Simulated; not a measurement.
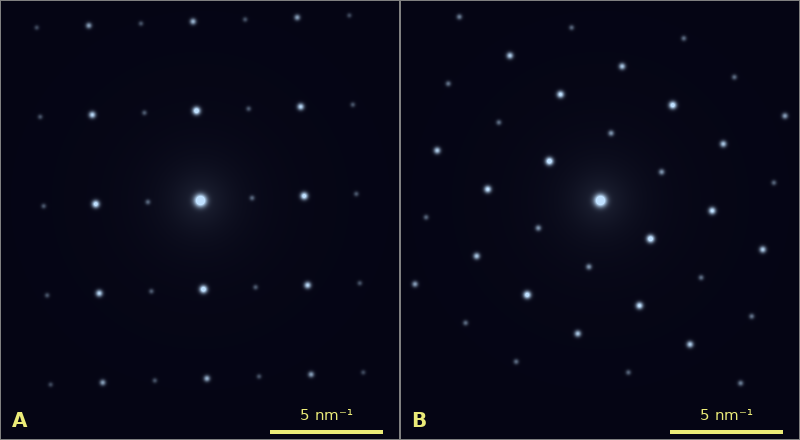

Kinematic electron diffraction patterns (300 kV, B = 0.5 Å², same scale, each along a low-index zone) of two structures of composition BiS2, each relaxed at zero pressure with the program, DFT PBE, scalar-relativistic, plane waves, PAW.

The structures (standard cells):
1. I4_1/amd (No. 141), a = 5.258 Å, c = 13.948 Å, 12 atoms; generated start, possibly hypothetical
2. Cmcm (No. 63), a = 8.524 Å, b = 9.023 Å, c = 4.976 Å, 12 atoms; generated start, possibly hypothetical

Question: Which pattern belongs to which structure, and along which zone?

Answer: A is structure 2 along [010]: rectangular net of 2 0 0 at d = 4.26 Å and 0 0 2 at d = 2.49 Å, 90.0° apart (some points of this net are extinct or too weak to see). B is structure 1 along [110] or an equivalent direction: centred rectangular net of 0 0 4 at d = 3.49 Å and 1 -1 2 at d = 3.28 Å, 61.9° apart (some points of this net are extinct or too weak to see).

Question: Which structure lies lowest at this level of theory, and by how much?

Answer: Structure 1 (I4_1/amd, 32.14 Å³ an atom) is the lowest of these; structure 2 (Cmcm, 31.89 Å³ an atom) lies about 110 meV an atom higher. These are static energies at 0 K; other structures, not shown, may lie lower still.

Time and hardware: of two timed runs behind this (PBE cell relaxation; inputs of 6 atoms), the shorter needed 3.2 min of wall time and the longer 4.3 min, on one thread of Arm Neoverse V2. Launch command: `dft run input.yaml --threads 1 --pin off --max-ram 2560MiB --backend cpu --events-out ev --progress --plain --runs-dir out`. The hosts were shared with other jobs. The program was a development build.
